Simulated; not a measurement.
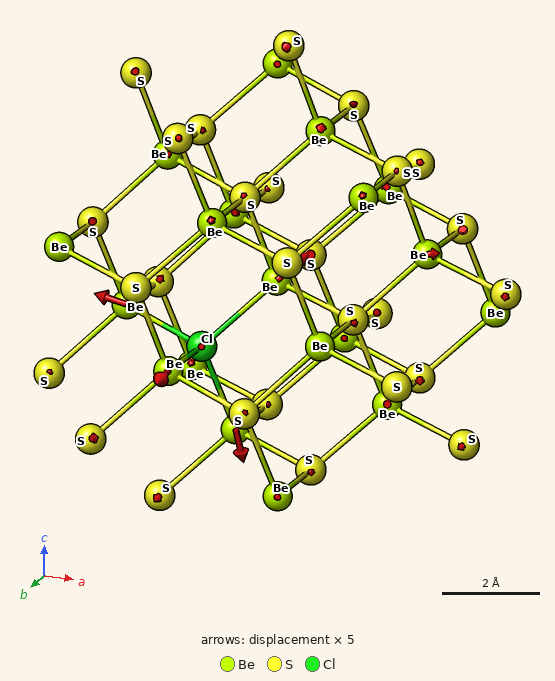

A relaxation of a defect cell of composition Be32S31Cl (cell charge +1). The starting structure is drawn; red arrows show the displacements, 5 times their true length.

The picture is a ball-and-stick view of the atoms within 5.8 Å of the atom that moves most (axes of the cell of the calculation (origin shifted)), seen from a free direction.

Method: DFT, PBEsol, PAW, plane waves. Settings: plane-wave cutoff 420 eV; k-point mesh 1 × 1 × 1; mesh shifted by (0.25, 0.25, 0.25); no spin polarisation; atoms relaxed in a fixed cell; force threshold 0.03 eV/Å; at most 80 steps.

> Which element moves most?

Beryllium: up to 0.18 Å, against 0.05 Å for sulfur.

> Describe the change and its energy.

The energy falls by 0.779 eV per cell of the calculation in 4 geometry steps. The largest force component goes from 1.2 to 0.004 eV/Å. The atom that moves furthest is a Be atom (0.18 Å along [1 −1 1]). Largest moves by element: Be 0.18 Å, S 0.05 Å, Cl 0.02 Å. The cell stays as it was. Among the contacts that change: Be–Cl 2.063 → 2.253 Å, Be–Cl 2.106 → 2.255 Å, Be–S 2.143 → 2.054 Å, Be–S 2.116 → 2.053 Å. Bond angles that change, for instance: Be–S–Be 110.8° → 104.8°, S–Be–Cl 110.7° → 105.0°, S–Be–S 108.1° → 113.3°. The run took 3.2 s on 1 × NVIDIA GB200 with 8 threads of Arm Neoverse-V2, peak memory 1.7 GiB.

Limits of the set-up: the cell is charged, on a uniform background, and energies carry no finite-size correction.
